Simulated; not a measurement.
```xyz
2
Lattice="2.6377 0.0000 0.0000 0.0000 2.6377 0.0000 0.0000 0.0000 3.2728" Properties=species:S:1:pos:R:3 pbc="T T T"
Ni    0.0000    0.0000    0.0000
Si    1.3188    1.3188    1.6364
```

Space group P4/mmm; started from the CuAu (L1_0) prototype, which need not be the ambient phase; computed pressure about −7 GPa in this cell; computed without spin polarisation.

Theory: DFT r2SCAN, scalar-relativistic, plane waves, PAW.

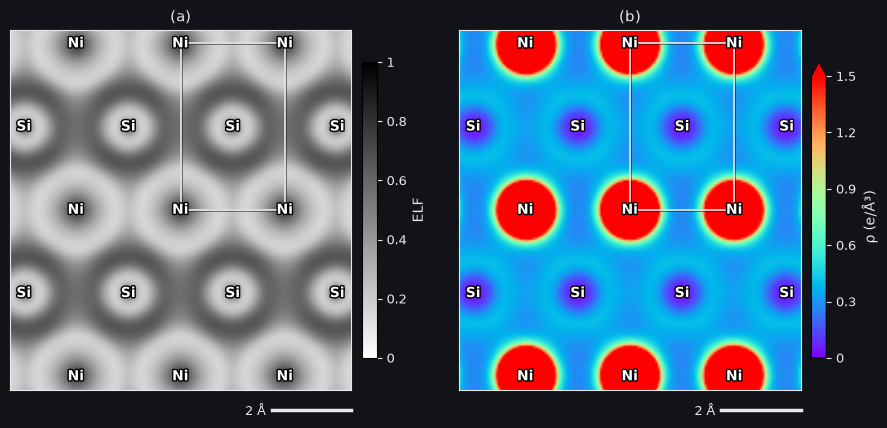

SiNi. (a) electron localisation function; (b) valence electron density on the (011̄) plane of the conventional cell.

In a PAW calculation such maps are meaningful between the atoms, not at the nuclei.

Q: What does the map show?

A: The section cuts through Ni and Si sites. Si–Ni (2.48 Å): the density is about 0.36 e/Å³ at the midpoint; the ELF peaks at about 0.65 in the valence shell of Si, 0.9 Å from its nucleus, and is about 0.45 at the midpoint. Between the atoms the lowest density in this plane is 0.27 e/Å³. The features right at Ni lie inside the PAW spheres, where the map follows smoothed inner orbitals and isn't to be read closely.

Timing: the r2SCAN single point behind this (2 atoms in its input) took 9.6 s (wall time) on one thread of Intel Xeon Platinum 8581C (Emerald Rapids), with a peak memory of 0.5 GiB. The host was shared, so the time is rough. The program was a development build.
